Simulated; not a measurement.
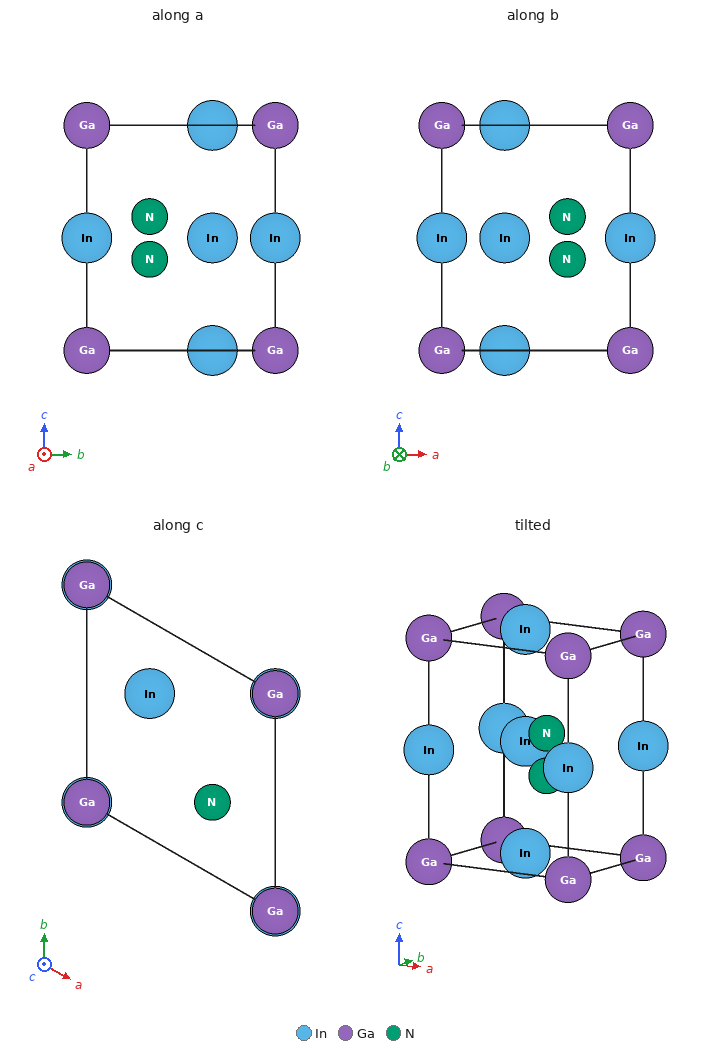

Drawn in the spheres-only manner and seen along the a axis, along the b axis, along the c axis and slightly off an axis. Thin lines show the conventional unit cell, with boundary atoms drawn in all their periodic places.

Lattice parameters: a = 5.662 Å, b = 5.662 Å, c = 5.858 Å, α = 90.00°, β = 90.00°, γ = 120.00°. Put a along x and b in the xy plane.

**Set out the cell and atoms as a POSCAR file, with free fractional coordinates to two decimals.**

```
In Ga N
1.0
     5.662    0.000    0.000
    -2.831    4.904    0.000
     0.000    0.000    5.858
In Ga N
3 1 2
Direct
  0.00 0.00 0.50
  0.3333 0.6667 0.00
  0.3333 0.6667 0.50
  0.00 0.00 0.00
  0.6667 0.3333 0.41
  0.6667 0.3333 0.59
```

The structure comes from a structure type filled with these elements by a generator (whether the compound takes this form wasn't checked). The geometry was optimised with DFT PBE, scalar-relativistic, plane waves, PAW.

Cost: the PBE cell relaxation behind this (6 atoms in its input) took 6.4 min of wall time on one thread of Arm Neoverse V1, with a peak memory of 0.65 GiB. The host was shared with other jobs. The program was a development build.
